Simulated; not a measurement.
Input of the run:

```
crystal:
  lattice:
    - [-1.4211420436, 1.4211420436, 1.4211420436]
    - [1.4211420436, -1.4211420436, 1.4211420436]
    - [1.4211420436, 1.4211420436, -1.4211420436]
  atoms:
    - { symbol: Cu, position: [0.0, 0.0, 0.0] }
basis:
  ecutwfc: 500
  ecutrho_ratio: 4
kpoints:
  mp_grid: { grid: [20, 20, 20] }
  band_path:
    path:
      - [[0.0, 0.0, 0.0], [0.5, -0.5, 0.5], [0.0, 0.0, 0.5], [0.0, 0.0, 0.0], [0.25, 0.25, 0.25], [0.5, -0.5, 0.5]]
      - [[0.25, 0.25, 0.25], [0.0, 0.0, 0.5]]
    npoints: 14
hamiltonian:
  xc: r2scan
scf:
  occupations: { method: gaussian, width: 0.05 }
output:
  forces: true
  stress: true
  eigenvalues: true
  populations: true
  dos: { projected: true, de: 0.02, nscf_kmesh: { grid: [30, 30, 30] } }
  bader: true
```

What will the band structure and density of states look like? The path is Γ–H–N–Γ–P–H|P–N.

A metal: 1 band crosses the Fermi level along this path. Bands cross the Fermi level on Γ–H, H–N, Γ–P and P–N, and not on N–Γ and P–H. The density of states at the Fermi level is about 0.3 per eV and cell (mean within 0.25 eV). By projected weight, the states within 0.3 eV of the Fermi level are Cu 4s (55 %) and Cu 3d (45 %); the projections cover about 75 % of the total there.

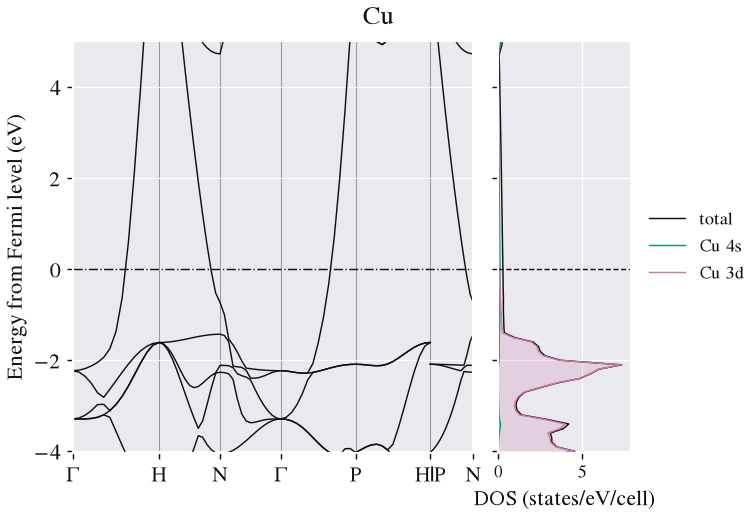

Band structure and density of states. Energies are counted from the Fermi level. The partial curves are projected on Löwdin-orthogonalised atomic shells; they sum to less than the total at higher energies, where shells without a projector contribute.

Simulated data, not a measurement (program: the program).

The r2SCAN single point behind this needed 10 s of wall time on 2 threads (processor not recorded). The program was a development build.
